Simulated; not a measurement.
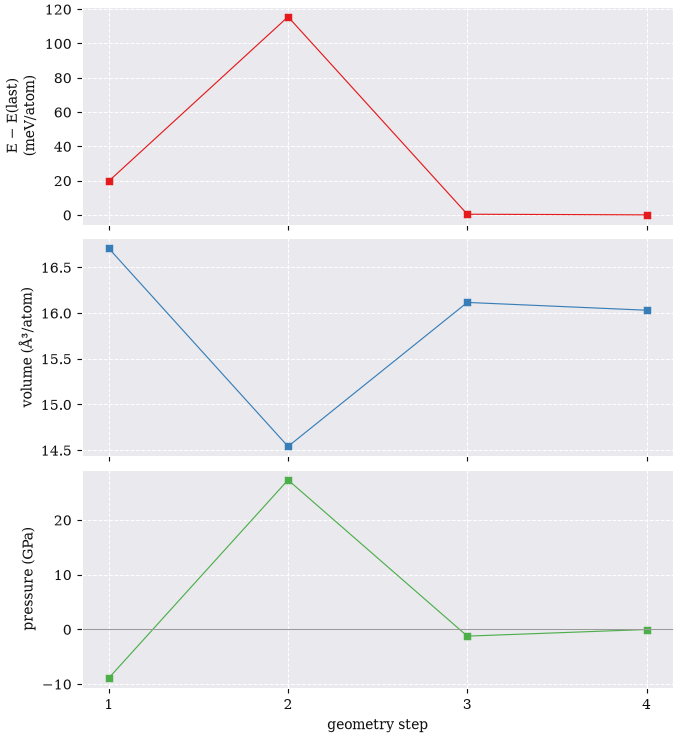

History of a geometry optimisation. Mo (Fm-3m, 1 atom in the cell); the program, DFT PBE, scalar-relativistic, plane waves, PAW; cutoff 420 eV, 8×8×8 k-mesh, Gaussian smearing of 0.1 eV. Atoms and cell relax. A closing SCF on a freshly chosen basis isn't drawn.

The optimisation met its thresholds at geometry 4, counting the start as the first. The energy fell by about 20 meV/atom from the first step to the last. Step 2 went uphill and was rejected by the line search. All forces vanish by symmetry, so only the cell moves. The volume shrinks from 16.7 to 16.0 Å³ per atom (−4 %), overshooting to 14.5 at step 2, as the pressure goes from −8.9 GPa to about 0 GPa.

Timing: the PBE cell relaxation behind this took 2.2 s (wall time) on one thread (processor not recorded). The program was a development build.
